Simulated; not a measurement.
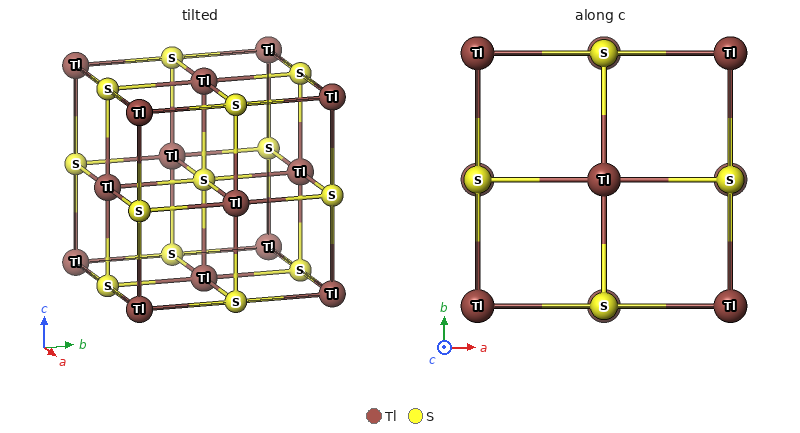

The figure gives a ball-and-stick picture of the atoms, viewed slightly off an axis and along the c axis. The frame is the conventional unit cell; atoms at its boundary are shown with their periodic copies. Cell: a = 5.86 Å, b = 5.86 Å, c = 5.86 Å, α = 90.00°, β = 90.00°, γ = 90.00°.

Origin of the cell: a structure type filled with these elements by a generator (whether the compound takes this form wasn't checked). Earlier steps of the study may have refined or changed the cell and positions. The program was used for an electronic-structure calculation on it.

Summary of the structure:

Chemical formula TlS. The symmetry is that of Fm-3m (No. 225), on a face-centred cubic lattice. The structure is of the kind named rock salt (NaCl type). It has 8 atoms to the cell (4 Tl, 4 S). Tl is coordinated by six S in an octahedral arrangement at about 2.9 Å. Each S has six Tl in an octahedral arrangement at about 2.9 Å. The bonds build a three-dimensional framework.

The calculation used DFT r2SCAN, scalar-relativistic, plane waves, PAW, with a basis cut at 500 eV, k-points about 0.12 Å⁻¹ apart, Gaussian smearing of 0.1 eV, no spin polarisation.

How large a gap does the method give, if there is one?

A metal: bands cross the Fermi level.

What does a Bader analysis give?

Tl +0.78 e; S -0.78 e.

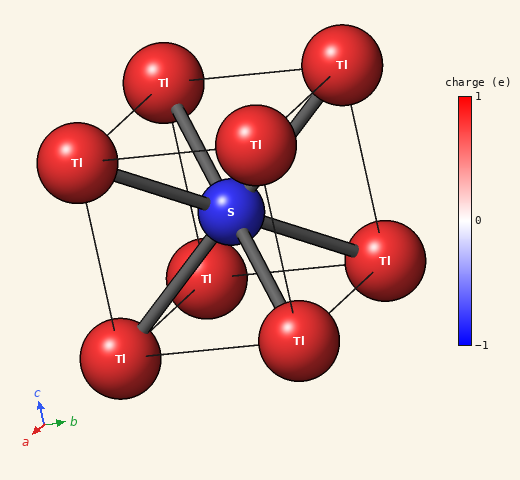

The atoms coloured by those charges. The run's cell of 2 atoms is drawn, so axes and origin can differ from the first picture.

Is the structure relaxed at this level of theory?

No. All forces vanish to within 0.01 eV/Å. The pressure is -1.6 GPa, so the cell would contract.

Run time: the r2SCAN single point behind this (2 atoms in its input) needed 39 s on one thread of Arm Neoverse V1, with a peak memory of 0.54 GiB. The command was `dft run input.yaml --threads 1 --pin off --max-ram 2560MiB --backend cpu --events-out ev --progress --plain --runs-dir out`. The host was shared, and the program was a development build.
